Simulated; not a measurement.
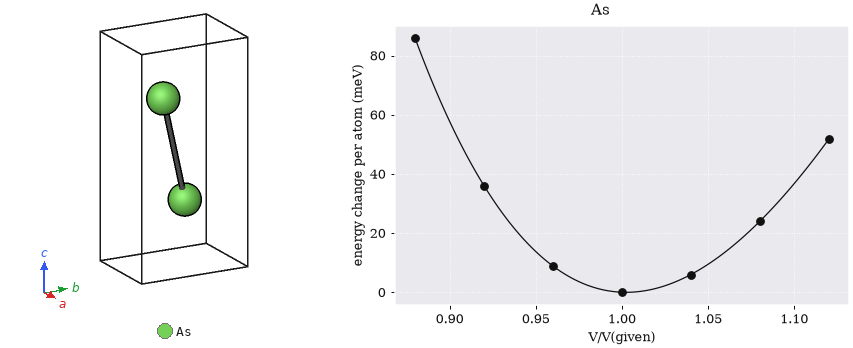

The plot gives the computed energy change per atom against V/V(given) for As, space group P6_3/mmc (No. 194). The conventional cell is drawn beside the plot.

Structure:
```xyz
2
Lattice="3.0923 0.0000 0.0000 -1.5462 2.6780 0.0000 0.0000 0.0000 4.7156" Properties=species:S:1:pos:R:3 pbc="T T T"
As    0.0000    1.7854    1.1789
As    1.5462    0.8927    3.5367
```

How it was computed, with an electronic-structure code: plane-wave DFT, scalar-relativistic PAW made under PBE with cores redone for the functional, no dispersion; the given relaxed cell is scaled uniformly, energy at zero smearing counts from the unscaled cell, pressure at the given Fermi-Dirac smearing is positive in compression. Level: revPBE, no spin polarisation.

- wave cutoff: 420 eV
- smearing width: 0.1 eV
- k mesh: 13×13×8

V(given) is 19.53 Å³/atom.

This calculation gives: equilibrium volume 19.57 Å³/atom and bulk modulus 74.9 GPa.

Now the level changes from revPBE to LDA, each curve being scaled from that level's own relaxed cell. The second calculation uses k mesh 14×14×8. How do these quantities change?

The equilibrium volume falls from 19.57 to 18.11 Å³/atom (−7.5 %) and the bulk modulus rises from 74.9 to 91.6 GPa (+22 %). As usual, the local density approximation binds more tightly than this gradient-corrected functional.

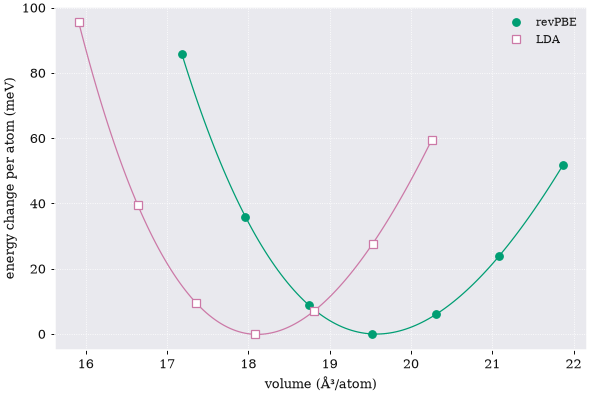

The two results together.

V0 and the bulk modulus come from third-order Birch–Murnaghan fits.

Cost: 14 timed runs behind this (inputs of 2 atoms) needed 1.7 to 2.8 s of wall time each (median 1.9 s), on 2 threads of Arm Neoverse V1 (where recorded). Some hosts were shared with other jobs. The program was a development build.
